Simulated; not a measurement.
MoF6

The calculation's input:

```
crystal:
  lattice:
    - [4.9429444195, 0.0, 0.0]
    - [0.0, 4.9429444195, 0.0]
    - [0.0, 0.0, 4.9429444195]
  atoms:
    - { symbol: Mo, position: [0.0, 0.0, 0.0] }
    - { symbol: F, position: [0.1643521164, 0.5, 0.5] }
    - { symbol: F, position: [0.5, 0.5, 0.8356478836] }
    - { symbol: F, position: [0.5, 0.5, 0.1643521164] }
    - { symbol: F, position: [0.5, 0.1643521164, 0.5] }
    - { symbol: F, position: [0.5, 0.8356478836, 0.5] }
    - { symbol: F, position: [0.8356478836, 0.5, 0.5] }
kpoints:
  mp_grid: { grid: [6, 6, 6] }
hamiltonian:
  xc: r2scan
  dispersion: rvv10
scf:
  occupations: { method: fermi_dirac, width: 0.03 }
relax:
  f_tol: 0.01
  cell: {}
  max_steps: 120
output:
  write_density: true
  write_potential: true
  elf: true
  volumetric_format: npy
```

Run with:

```sh
dft run input.yaml --threads 4 --pin off --max-ram 4608MiB --backend cpu --events-out ev --progress --plain --runs-dir out
```

Below, planes, directions and counts refer to the conventional cell (a = 4.92 Å, b = 4.92 Å, c = 4.92 Å, α = 90.00°, β = 90.00°, γ = 90.00°).

The fields are those of the run's last geometry, not of the input's.

Space group Pm-3m; a cell that goes back to a database of computed crystals (as listed there, or changed since), not necessarily the ambient phase; started from the CaB6-221 prototype, which need not be the ambient phase; computed without spin polarisation.

Level of theory: DFT, r2SCAN+rVV10, plane waves, PAW.

Core electrons are frozen (PAW), and the valence fields are smoothed inside the atomic spheres.

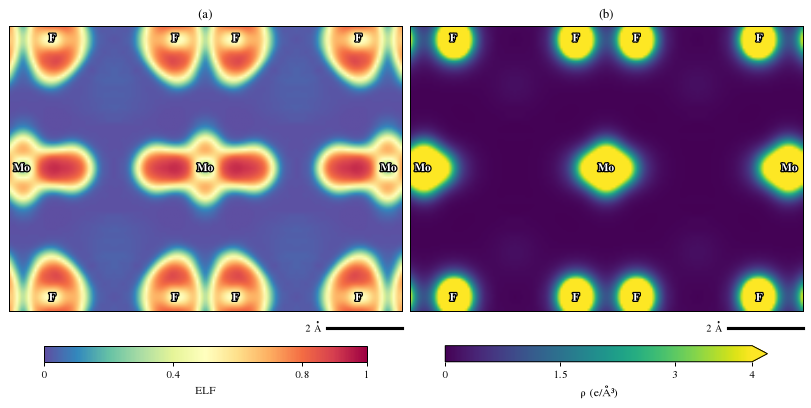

Figure 1. (a) ELF; (b) valence electron density on the (011̄) plane of the conventional cell.

Q: Describe what can be read from this map.

A: The section cuts through Mo and F sites. F–F (1.63 Å): the density is about 1.1 e/Å³ at the midpoint; the ELF peaks at about 0.65 in the valence shell of F, 0.5 Å from its nucleus, and drops to about 0.35 between the two atoms. Mo–F (3.57 Å): ρ is about 0.02 e/Å³ halfway; the ELF is about 0 at the midpoint: no shared electron pair shows on this line. The density dies away to nearly zero in the voids. The features right at Mo lie inside the PAW spheres, where the map follows smoothed inner orbitals and isn't to be read closely.

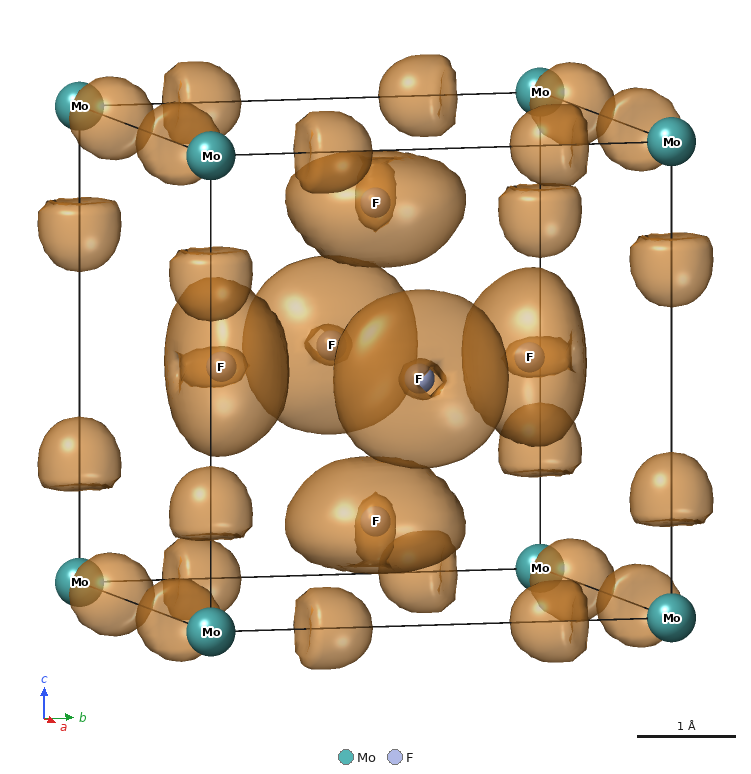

Figure 2. Isosurface of the ELF at 0.65 (orange), seen slightly off an axis. Only the valence region is drawn (cores and ρ < 0.01 e/Å³ removed).

Q: Where are the electrons localised?

A: The ELF exceeds this value in six regions wrapped around F (the valence shell of each) and six pockets between the atoms, centred on no nucleus (multi-centre or interstitial), counted in one cell of 7 atoms. Any copies at cell faces, edges or corners count once.

The r2SCAN+rVV10 relaxation behind this (7 atoms in its input) took 24 s of wall time on 4 threads of Arm Neoverse V1, with a peak memory of 0.9 GiB. The host was shared, and the program was a development build.
